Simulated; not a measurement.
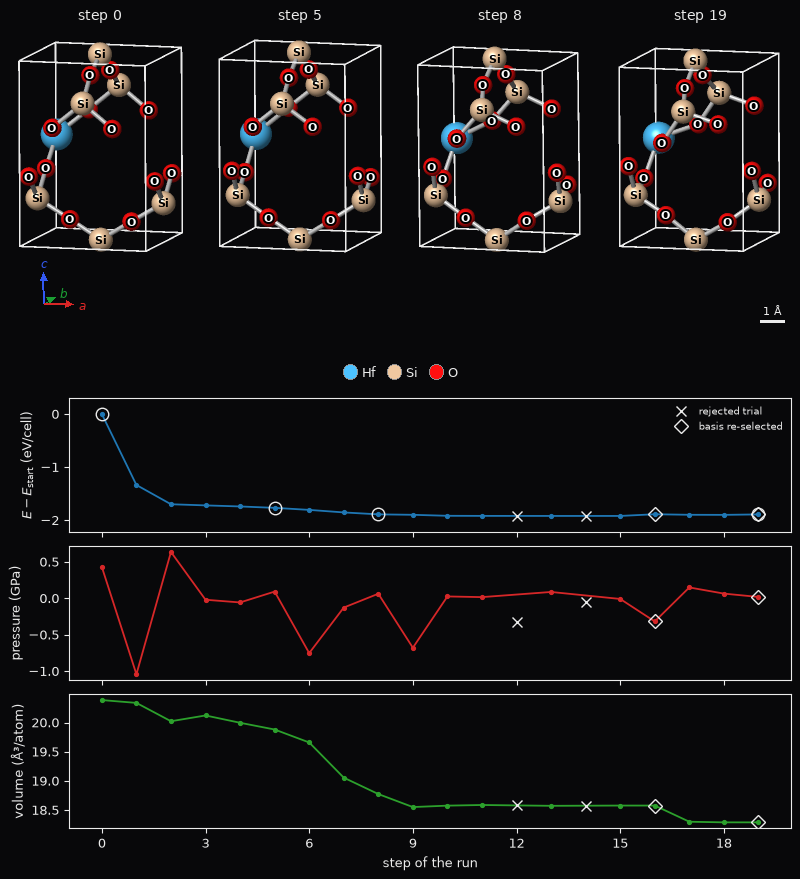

Frames of a relaxation of a crystal of HfSi$_{3}$O$_{8}$ (a generated structure, set up in P1) (coarse preliminary run), marked on the history of the run. Style: ball-and-stick. Shown: the cell of the calculation, slightly off an axis.

Computed with an electronic-structure code, DFT PBE, scalar-relativistic, plane waves, PAW. Settings: plane-wave cutoff 420 eV; k-point mesh 4 × 4 × 2; occupations gaussian; smearing width 0.1 eV; no spin polarisation; cell and atoms relaxed; force threshold 0.025 eV/Å; at most 60 steps.

Describe the path.

Answer. Over 15 accepted moves (19 points after the start) the energy falls by 1.891 eV per cell of the calculation. Largest force component: 5.7 eV/Å at the start, 0.006 eV/Å at the end. The pressure goes from 0.43 to 0.02 GPa. The line search rejected the trial steps at points 12, 14 of the run, counted from 0. At 2 points the geometry stayed and the basis and grid were re-selected for the new cell (energy shift of 32.0 meV per cell of the calculation at most each time). An O atom moves most relative to the cell: 0.67 Å along [3 −1 −2]. Largest moves by element: O 0.67 Å, Si 0.25 Å, Hf 0.20 Å. The drawn cell changes as follows: a 5.500 → 5.369 Å (−2.4 %), b 5.643 → 5.375 Å (−4.7 %), c 7.884 → 7.606 Å (−3.5 %), α 91.0° → 90.0°, β 89.9° → 90.0°, γ 90.2° → 89.0°; the volume changes by −10.3 %. Among the contacts that change: Hf–O 1.782 → 1.941 Å, O–Si 1.752 → 1.631 Å, Hf–O 2.041 → 1.942 Å, O–Si 1.713 → 1.624 Å. Bond angles that change, for instance: Hf–O–Si 177.3° → 140.8°, Hf–O–Si 176.4° → 141.1°, Hf–O–Si 177.6° → 143.5°. The space group, which depends on the tolerance, stays P1 (No. 1). Energy changes below include the shifts from bases selected anew. From step 0 to 5: an O atom moves most (0.33 Å), volume −2.5 %, energy −1.767 eV per cell of the calculation. From step 5 to 8: an O atom moves most (0.44 Å), volume −5.6 %, energy −0.123 eV per cell of the calculation. From step 8 to 19: an O atom moves most (0.26 Å), volume −2.6 %, energy −0.9 meV per cell of the calculation.

| step | E − E(0), meV/atom | largest force component, eV/Å | pressure, GPa | volume, Å³/atom | note |
| --- | --- | --- | --- | --- | --- |
| 0 | 0.00 | 5.7202 | 0.43 | 20.385 |  |
| 1 | -111.36 | 2.3609 | -1.04 | 20.337 |  |
| 2 | -141.62 | 0.6292 | 0.64 | 20.023 |  |
| 3 | -143.41 | 0.2699 | -0.02 | 20.121 |  |
| 4 | -145.09 | 0.3185 | -0.06 | 19.996 |  |
| 5 | -147.27 | 0.1621 | 0.09 | 19.881 |  |
| 6 | -150.47 | 0.2764 | -0.75 | 19.659 |  |
| 7 | -154.45 | 0.2405 | -0.13 | 19.055 |  |
| 8 | -157.49 | 0.1615 | 0.06 | 18.774 |  |
| 9 | -158.19 | 0.3697 | -0.68 | 18.551 |  |
| 10 | -159.75 | 0.0307 | 0.03 | 18.575 |  |
| 11 | -159.90 | 0.0145 | 0.02 | 18.587 |  |
| 12 | -159.86 | 0.0671 | -0.33 | 18.590 | rejected |
| 13 | -159.97 | 0.0354 | 0.09 | 18.572 |  |
| 14 | -159.98 | 0.0274 | -0.06 | 18.570 | rejected |
| 15 | -159.97 | 0.0113 | -0.01 | 18.577 |  |
| 16 | -157.30 | 0.0113 | -0.32 | 18.577 | same geometry, new basis |
| 17 | -158.17 | 0.0753 | 0.15 | 18.299 |  |
| 18 | -158.30 | 0.0063 | 0.06 | 18.289 |  |
| 19 | -157.56 | 0.0060 | 0.02 | 18.289 | same geometry, new basis |

Time and hardware: the PBE cell relaxation behind this (12 atoms in its input) took 4.1 min (wall time) on one thread of Intel Xeon 6975P-C (Granite Rapids), with a peak memory of 0.58 GiB. Command: `dft run input.yaml --threads 1 --pin off --max-ram 2560MiB --backend cpu --events-out ev --progress --plain --runs-dir out`. The host was shared, and the program was a development build.
